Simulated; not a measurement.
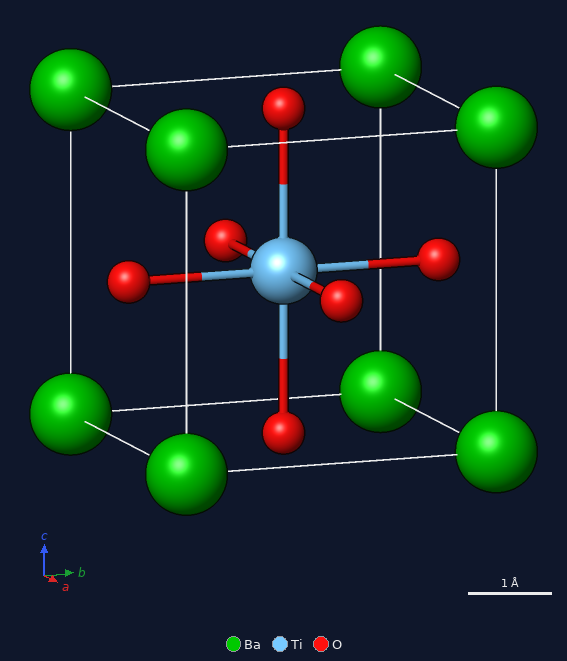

Phonons of a crystal of BaTiO$_{3}$ (a generated structure) at a fixed volume, space group Pm-3m (No. 221), at the zone centre. The picture is a ball-and-stick view of the cell of the calculation, seen slightly off an axis. Only the shorter bonds are drawn.

The calculation used DFT r2SCAN, scalar-relativistic, plane waves, PAW.

Input file:
```yaml
crystal:
  lattice:
    - [3.9943, 0.0, 0.0]
    - [0.0, 3.9943, 0.0]
    - [0.0, 0.0, 3.9943]
  atoms:
    - { symbol: Ba, position: [0.0, 0.0, 0.0] }
    - { symbol: Ti, position: [0.5, 0.5, 0.5] }
    - { symbol: O, position: [0.5, 0.5, 0.0] }
    - { symbol: O, position: [0.5, 0.0, 0.5] }
    - { symbol: O, position: [0.0, 0.5, 0.5] }
basis:
  ecutwfc: 500
kpoints:
  mp_grid: { grid: [8, 8, 8] }
hamiltonian:
  xc: r2scan
scf:
  occupations: { method: fixed }
output:
  eigenvalues: true
phonons:
  method: dfpt
  dielectric: true
  rigid_motions: translations
  eigenvectors: true
```

Launched with:
```bash
dft run input.yaml --threads 2 --pin off --max-ram 7168MiB --backend cpu --events-out ev --progress --plain --runs-dir out
```

Frequencies are those without the non-analytic (LO–TO) term.

Q: Give the spectrum at this point.

A: The calculation's cell holds 5 atoms, so there are 12 optical modes, in 4 levels. The optical modes span 3T₁u + T₂u. One level is unstable (imaginary frequency).

| level | symmetry | frequency (cm⁻¹) | activity |
| --- | --- | --- | --- |
| 1 | T₁u | 226i | infrared-active |
| 2 | T₁u | 180 | infrared-active |
| 3 | T₂u | 299 | silent |
| 4 | T₁u | 473 | infrared-active |

The displacement patterns (one member of each degenerate set):

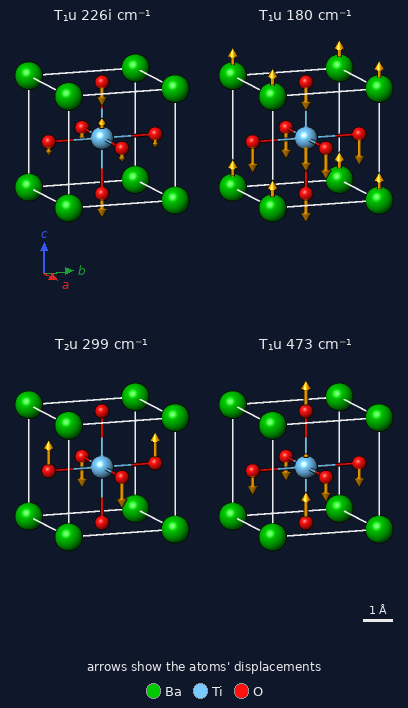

Cost: the r2SCAN phonon run behind this took 3.1 min of wall time on 2 threads of AMD EPYC 9R45 (Zen 5), with a peak memory of 4.4 GiB. The host was shared, and the program was a development build.
